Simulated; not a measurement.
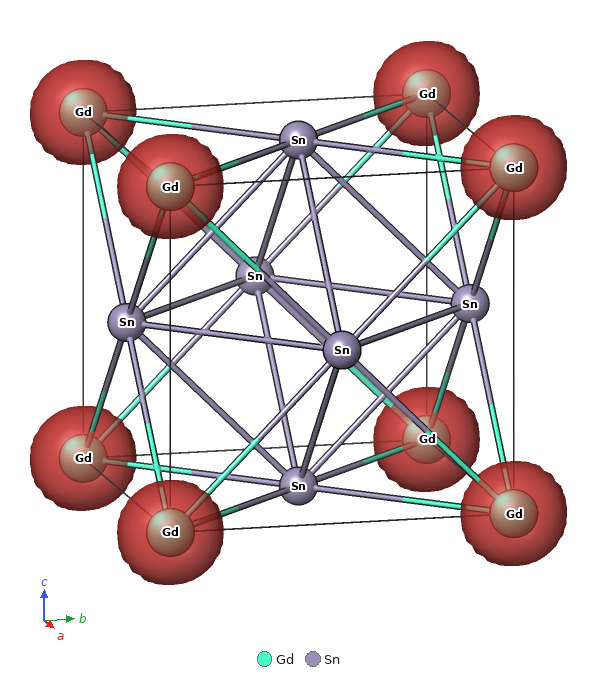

The picture shows: GdSn3. Isosurface of the spin density (up minus down) at +1 e/Å³ (red), seen slightly off an axis. Sticks mark near contacts.

Space group Pm-3m; a generated structure, not necessarily the stable one; built by placing these elements on a known structure type; spin-polarised.

Theory: DFT PBE, scalar-relativistic, plane waves, PAW.

Core electrons are frozen (PAW), and the valence fields are smoothed inside the atomic spheres.

```
CELL_PARAMETERS angstrom
4.73344 0.00000 0.00000
0.00000 4.73344 0.00000
0.00000 0.00000 4.73344
ATOMIC_POSITIONS crystal
Gd 0.00000 0.00000 0.00000
Sn 0.00000 0.50000 0.50000
Sn 0.50000 0.50000 0.00000
Sn 0.50000 0.00000 0.50000
```

Describe the spin distribution.

Answer. The spin density sits on Gd: +6.9 μB in one cell of 4 atoms: parallel moments, as they must be, since the calculation's own cell holds one magnetic site. The cell of the calculation (4 atoms) carries 6.8 μB of net spin moment.

Timing: the PBE cell relaxation behind this (4 atoms in its input) took 15 s of wall time on 8 threads of Arm Neoverse V2, with a peak memory of 0.68 GiB. The host was shared, and the program was a development build.
